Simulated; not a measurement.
## Mending a single-point calculation on GaSb2

System: GaSb2 (R-3m, 6 atoms in the cell).
Method of the first run: DFT, PBE, plane waves, PAW, Ueff = 20 eV on Ga p, no spin polarisation.

The structure is a generated one, with these elements put on the sites of a known structure type; it need not be a known phase. Some settings of this run were made unusual or wrong on purpose. Text and figures count atoms from 1; the logs count them from 0 in places.

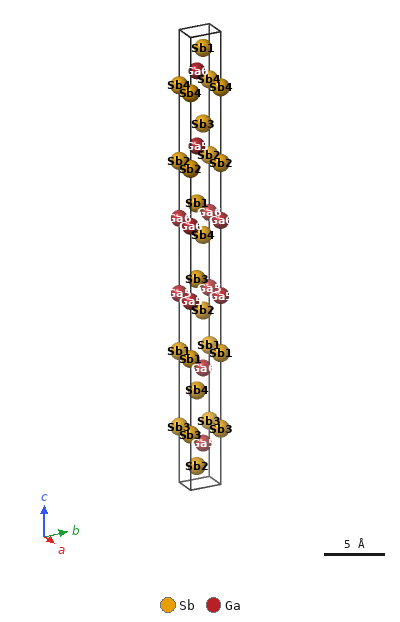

The structure as given in the input (spheres-only view of the cell 3 times as large as that of the calculation, set on its symmetry axes, seen slightly off an axis; atoms are numbered from 1 in the order of the input).

## The input, the first run
```yaml
crystal:
  lattice:
    - [1.814122, 3.142145, 0.0]
    - [-1.814122, 3.142145, 0.0]
    - [0.0, -2.094764, 13.015992]
  atoms:
    - { symbol: Sb, position: [0.29, 0.29, 0.87] }
    - { symbol: Sb, position: [0.71, 0.71, 0.13] }
    - { symbol: Sb, position: [0.123, 0.123, 0.369] }
    - { symbol: Sb, position: [0.877, 0.877, 0.631] }
    - { symbol: Ga, position: [0.417, 0.417, 0.251] }
    - { symbol: Ga, position: [0.583, 0.583, 0.749] }
  symmetry: { tolerance: 0.0003 }
kpoints:
  mp_grid: { grid: [6, 6, 6], shift: [0, 0, 0] }
magnetization:
  spin_polarized: false
scf:
  occupations: { method: fermi_dirac }
  max_iter: 80
hamiltonian:
  pseudopotentials: { kind: paw }
  xc: pbe
  hubbard: { sites: [{ species: Ga, l: p, u_eff: 20.0 }] }
basis:
  ecutwfc: 420
output:
  forces: true
  stress: true
  eigenvalues: true
```

Command:
```bash
dft run input.yaml --threads 1 --pin off --max-ram 2560MiB --backend cpu --events-out ev --progress --plain --runs-dir out
```

Hardware: 1 thread of an x86-64 CPU, shared host.

## Output, shortened to warnings, some set-up lines, iterations and results (the first run)
```
Warning: crystal.lattice misses the space group found at crystal.symmetry.tolerance 3.0e-4 in a digit that the deck types, which is why this is a warning: making the lattice exact moves one of its numbers by a whole unit of that number's last typed decimal, or more. The operation that it misses by the most changes a squared length by the fraction 3.57e-6. The run uses the lattice that is a …
Basis set: ecut = 420 eV, 2863 PW (Γ), exchange–correlation on 50×50×180 points (8 copies of the dense FFT grid, shifted against one another)
Symmetry: 12 space group operations
k-points: 32 of 216
Initial density: superposition of atomic densities (chi_scale 0.1, normalization cell, long waves of neutral atoms under a Hubbard term (reshape's long-wave potential 0.05 eV rms, cloud 2.61 Å wide))
[...]
SCF iter   1: F=—  HF=-33474.061946 eV  |F-HF|=—  |Δ(HF+E_count)|=         —  Δρ=2.59e-2  dr2=1.72e0  ethr=2.01e-3  ⟨swp⟩=1.1  Hψ=9259  notcnv=0
SCF iter   2: F=—  HF=-33473.929509 eV  |F-HF|=—  |Δ(HF+E_count)|=   1.32e-1  Δρ=1.53e-2  dr2=6.39e-1  ethr=2.00e-3  ⟨swp⟩=3.1  Hψ=2357  notcnv=0
SCF iter   3: F=—  HF=-33474.118777 eV  |F-HF|=—  |Δ(HF+E_count)|=   1.89e-1  Δρ=5.08e-3  dr2=2.31e-2  ethr=7.43e-4  ⟨swp⟩=4.9  Hψ=3259  notcnv=0
SCF iter   4: F=—  HF=-33474.171426 eV  |F-HF|=—  |Δ(HF+E_count)|=   5.26e-2  Δρ=3.50e-3  dr2=4.76e-2  ethr=2.68e-5  ⟨swp⟩=3.0  Hψ=3350  notcnv=0  defer=16
SCF iter   5: F=—  HF=-33474.180841 eV  |F-HF|=—  |Δ(HF+E_count)|=   9.41e-3  Δρ=1.75e-3  dr2=1.69e-2  ethr=2.68e-5  ⟨swp⟩=2.6  Hψ=2693  notcnv=0  defer=17
SCF iter   6: F=—  HF=-33474.175952 eV  |F-HF|=—  |Δ(HF+E_count)|=   4.89e-3  Δρ=5.76e-4  dr2=2.10e-3  ethr=1.97e-5  ⟨swp⟩=2.0  Hψ=2395  notcnv=0  defer=17
SCF iter   7: F=—  HF=-33474.175642 eV  |F-HF|=—  |Δ(HF+E_count)|=   3.09e-4  Δρ=2.45e-4  dr2=3.22e-4  ethr=2.44e-6  ⟨swp⟩=3.0  Hψ=3095  notcnv=0  defer=17
SCF iter   8: F=—  HF=-33474.175620 eV  |F-HF|=—  |Δ(HF+E_count)|=   2.25e-5  Δρ=8.46e-5  dr2=1.99e-5  ethr=3.74e-7  ⟨swp⟩=2.0  Hψ=1962  notcnv=0  defer=17
SCF iter   9: F=—  HF=-33474.175623 eV  |F-HF|=—  |Δ(HF+E_count)|=   2.48e-6  Δρ=3.25e-5  dr2=6.27e-6  ethr=2.32e-8  ⟨swp⟩=3.0  Hψ=3218  notcnv=0  defer=17
SCF iter  10: F=—  HF=-33474.175624 eV  |F-HF|=—  |Δ(HF+E_count)|=   1.22e-6  Δρ=1.52e-5  dr2=4.85e-7  ethr=7.29e-9  ⟨swp⟩=2.3  Hψ=3073  notcnv=0  defer=17
SCF iter  11: F=—  HF=-33474.175624 eV  |F-HF|=—  |Δ(HF+E_count)|=   9.73e-8  Δρ=6.79e-6  dr2=2.52e-7  ethr=1.16e-10  ⟨swp⟩=11.7  Hψ=8174  notcnv=0
SCF iter  12: F=-33474.175624 eV  HF=-33474.175624 eV  |F-HF|=2.16e-8  |Δ(HF+E_count)|=   2.70e-8  Δρ=1.71e-6  dr2=2.69e-8  ethr=1.16e-10  ⟨swp⟩=3.0  Hψ=5892  notcnv=0
SCF 1 converged in 12 iterations: F = -33474.175624 eV  dr2 = 2.69e-8
SCF converged after 12 iterations
Free energy (F): -33474.175624 eV
Harris-Foulkes:  -33474.175624 eV  (|F-HF|=2.16e-8)
Internal energy: -33473.999837 eV  (E = F + TS)
E sigma→0 (E₀):  -33474.087731 eV
Entropy (-TS):   -0.175787 eV (-29.298 meV/atom)
Fermi energy:    10.924526 eV
--- Per-component energies (eV) ---
  E_band       = -684.605089
  E_kinetic    = 1079.566604
  E_local      = -11117.220087  (includes V_loc(G=0)·N_el)
  E_nonlocal   = 2293.812624
  E_hartree    = 5168.875186
  E_xc         = -701.592767
  E_vxc        = -513.013952  (∫ρ·V_xc dr)
  E_hubbard    = 23.406813  (on-site DFT+U / exact-exchange correction)
  E_vhub       = 14.913119  (the Hubbard potential's part of the band-sum identity)
  E_paw        = -22268.162370  (= ΣΔE_a)
  E_vpaw       = -2780.419536  (= ΣTr[D̂ρ^β])
  E_aug_tail   = -0.000218  (compensation charges beyond the density's cutoff)
  E_ewald      = -7952.685623
  E_smearing   = -0.175787  (= −TS)
  E_closure    = 0.000000  (closes the sum)
  Σ components = -33474.175624   (vs F -33474.175624, Δ=0.00e0)
--- Forces (eV/Å), atoms counted from 1 ---
  atom   1  Sb     0.00000000    -0.00000011     4.36270910
  atom   2  Sb    -0.00000000     0.00000011    -4.36270910
  atom   3  Sb     0.00000000    -0.00000011     4.35461203
  atom   4  Sb    -0.00000000     0.00000011    -4.35461203
  atom   5  Ga     0.00000000     0.00000000    -0.17173645
  atom   6  Ga    -0.00000000    -0.00000000     0.17173645
  max |Σ_I F_I| component: 8.60e-16 eV/Å
--- Stress (GPa, compression-positive) ---
       20.667128       0.000000      -0.000000
        0.000000      20.667128      -0.000000
       -0.000000      -0.000000      25.279778
  P = ⅓ Tr σ = 22.2047 GPa (222.047 kbar)
Occupation matrices written to [file]
```

What went wrong, and how is the input to be mended?

Answer. This input holds a deliberate fault: an enormous or negative U (`hamiltonian.hubbard`). Such a U lies far outside the physical range. The run converged all the same; its numbers are those of the faulty input and shouldn't be used. Warnings of the run: the structure was made exactly symmetric.

A run of the same system that converges differs from this input as follows (lines with − go, lines with + come):
```diff
-  max_iter: 80
-  hubbard: { sites: [{ species: Ga, l: p, u_eff: 20.0 }] }
```

## Output, shortened to warnings, some set-up lines, iterations and results (the second run)
```
Warning: crystal.lattice misses the space group found at crystal.symmetry.tolerance 3.0e-4 in a digit that the deck types, which is why this is a warning: making the lattice exact moves one of its numbers by a whole unit of that number's last typed decimal, or more. The operation that it misses by the most changes a squared length by the fraction 3.57e-6. The run uses the lattice that is a …
Basis set: ecut = 420 eV, 2863 PW (Γ), exchange–correlation on 50×50×180 points (8 copies of the dense FFT grid, shifted against one another)
Symmetry: 12 space group operations
k-points: 32 of 216
Initial density: superposition of atomic densities (neutral atoms: chi_scale 0, normalization atom), corrected by the library's trained network
[...]
SCF iter   1: F=—  HF=-33500.925532 eV  |F-HF|=—  |Δ(HF+E_count)|=         —  Δρ=2.54e-3  dr2=1.92e-2  ethr=1.77e-3  ⟨swp⟩=8.1  Hψ=6617  notcnv=0  defer=8
SCF iter   2: F=—  HF=-33500.918796 eV  |F-HF|=—  |Δ(HF+E_count)|=   6.74e-3  Δρ=1.12e-3  dr2=1.76e-3  ethr=2.23e-5  ⟨swp⟩=2.0  Hψ=2975  notcnv=0  defer=11
SCF iter   3: F=—  HF=-33500.918745 eV  |F-HF|=—  |Δ(HF+E_count)|=   5.08e-5  Δρ=5.81e-4  dr2=6.48e-4  ethr=2.04e-6  ⟨swp⟩=2.0  Hψ=2924  notcnv=0  defer=11
SCF iter   4: F=—  HF=-33500.918572 eV  |F-HF|=—  |Δ(HF+E_count)|=   1.73e-4  Δρ=1.91e-4  dr2=8.82e-5  ethr=7.54e-7  ⟨swp⟩=2.0  Hψ=2862  notcnv=0  defer=11
SCF iter   5: F=—  HF=-33500.918548 eV  |F-HF|=—  |Δ(HF+E_count)|=   2.43e-5  Δρ=8.45e-5  dr2=1.12e-5  ethr=1.03e-7  ⟨swp⟩=2.1  Hψ=2562  notcnv=0  defer=11
SCF iter   6: F=—  HF=-33500.918545 eV  |F-HF|=—  |Δ(HF+E_count)|=   3.08e-6  Δρ=2.44e-5  dr2=1.45e-6  ethr=1.31e-8  ⟨swp⟩=2.3  Hψ=2458  notcnv=0  defer=11
SCF iter   7: F=-33500.918545 eV  HF=-33500.918545 eV  |F-HF|=9.72e-9  |Δ(HF+E_count)|=   1.74e-7  Δρ=5.34e-6  dr2=4.42e-8  ethr=1.16e-10  ⟨swp⟩=6.9  Hψ=7403  notcnv=0
SCF 1 converged in 7 iterations: F = -33500.918545 eV  dr2 = 4.42e-8
SCF converged after 7 iterations
Free energy (F): -33500.918545 eV
Harris-Foulkes:  -33500.918545 eV  (|F-HF|=9.72e-9)
Internal energy: -33500.739417 eV  (E = F + TS)
E sigma→0 (E₀):  -33500.828981 eV
Entropy (-TS):   -0.179128 eV (-29.855 meV/atom)
Fermi energy:    10.536008 eV
--- Per-component energies (eV) ---
  E_band       = -694.380060
  E_kinetic    = 1070.902681
  E_local      = -11124.051088  (includes V_loc(G=0)·N_el)
  E_nonlocal   = 2295.282483
  E_hartree    = 5181.187934
  E_xc         = -697.929877
  E_vxc        = -508.886650  (∫ρ·V_xc dr)
  E_paw        = -22273.445710  (= ΣΔE_a)
  E_vpaw       = -2789.996098  (= ΣTr[D̂ρ^β])
  E_aug_tail   = -0.000218  (compensation charges beyond the density's cutoff)
  E_ewald      = -7952.685623
  E_smearing   = -0.179128  (= −TS)
  E_closure    = -0.000000  (closes the sum)
  Σ components = -33500.918545   (vs F -33500.918545, Δ=0.00e0)
--- Forces (eV/Å), atoms counted from 1 ---
  atom   1  Sb     0.00000000    -0.00000006     2.47732798
  atom   2  Sb    -0.00000000     0.00000006    -2.47732798
  atom   3  Sb     0.00000000    -0.00000006     2.50307678
  atom   4  Sb    -0.00000000     0.00000006    -2.50307678
  atom   5  Ga     0.00000000     0.00000000    -0.16375115
  atom   6  Ga    -0.00000000    -0.00000000     0.16375115
  max |Σ_I F_I| component: 1.97e-17 eV/Å
--- Stress (GPa, compression-positive) ---
       13.042236       0.000000      -0.000000
        0.000000      13.042236       0.000000
       -0.000000       0.000000      12.699488
  P = ⅓ Tr σ = 12.9280 GPa (129.280 kbar)
```

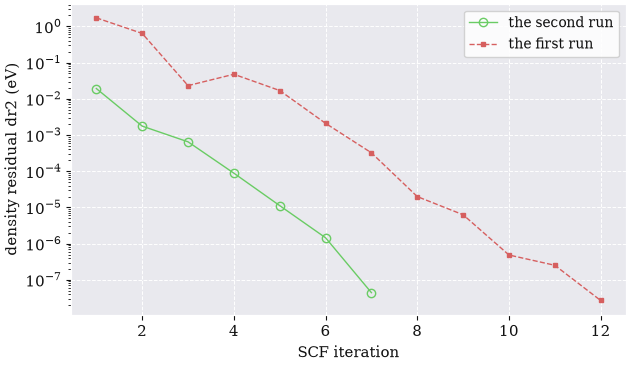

Convergence of the two runs: density residual dr2 against the SCF iteration. The second run takes 7 iterations in all, and the first run takes 12.

## The two runs side by side

| quantity | the first run | the second run |
| --- | --- | --- |
| outcome | converged | converged |
| free energy per atom (eV) | −5579.0293 | −5583.4864 |
| energy per atom, smearing taken to zero (eV) | −5579.0146 | −5583.4715 |
| pressure (GPa) | 22.20 | 12.93 |
| largest force (eV/Å) | 4.363 | 2.503 |
| SCF iterations | 12 | 7 |
| irreducible k-points | 32 | 32 |
| plane waves at Γ | 2863 | 2863 |
| wall time (shared host) | 27 s | 14 s |

The total energies belong to different models, so their difference says nothing on which is more stable or more accurate. The pressure goes from 22.20 to 12.93 GPa. The largest force goes from 4.363 to 2.503 eV/Å. The SCF takes 7 iterations against 12. The two runs start from different initial densities, which also moves the count.

Notes on the second run: The program warns: the structure was made exactly symmetric. The cell is under a pressure of 12.9 GPa at this level, so it is not at its volume of zero pressure.
